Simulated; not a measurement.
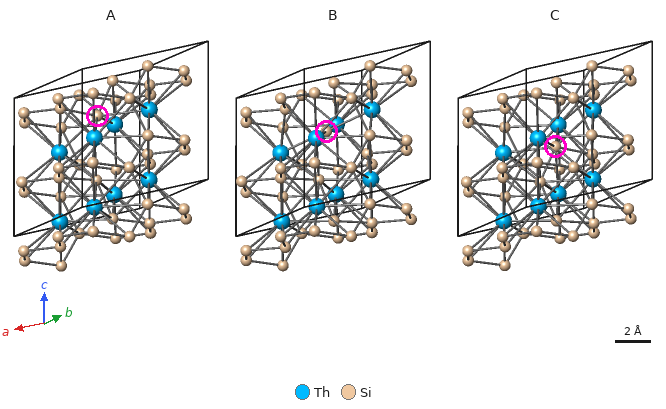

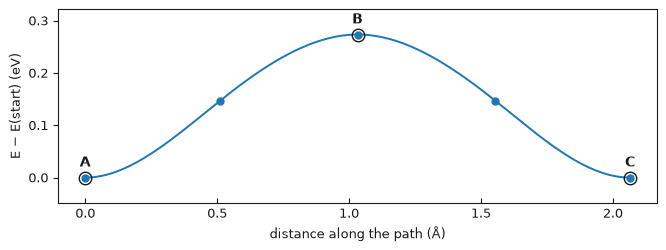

A nudged-elastic-band calculation for a defect cell of composition Th$_{8}$Si$_{15}$ (23 atoms in the cell). Images are numbered from 0 (start) to 4 (end). Frames A to C are images 0, 2, 4. The picture is a ball-and-stick view of the reduced simulation cell (origin moved), seen from a free direction. The moving atom is ringed, with any periodic copies. Lengths and directions refer to the drawn axes. Bonds to atoms that aren't drawn are left out.

Computed with DFT PBE, scalar-relativistic, plane waves, PAW. Run with plane-wave cutoff 420 eV; k-point mesh 4 × 4 × 4; Gaussian smearing 0.05 eV; 3 movable images; climbing image.

What happens along the path, and what is the barrier?

It is a vacancy jump: a nearby atom moves into the empty site and leaves its own site empty. A Si atom travels furthest, 1.97 Å from end to end, roughly along [−1 0 −2], on a straight line. At the highest image its nearest neighbour (Si) is 2.90 Å away, against 2.45 Å at the start, and the surrounding atoms stand up to 0.17 Å off the mean of their end positions. The barrier is about 0.273 eV in both directions, with image 2 at the top; the ends have the same energy. The band is converged.

Limits of the set-up: the periodic images lie only 7.8 Å apart, so the values are limited by the cell's size.

The run took of the order of 80 core-minutes on a shared host.
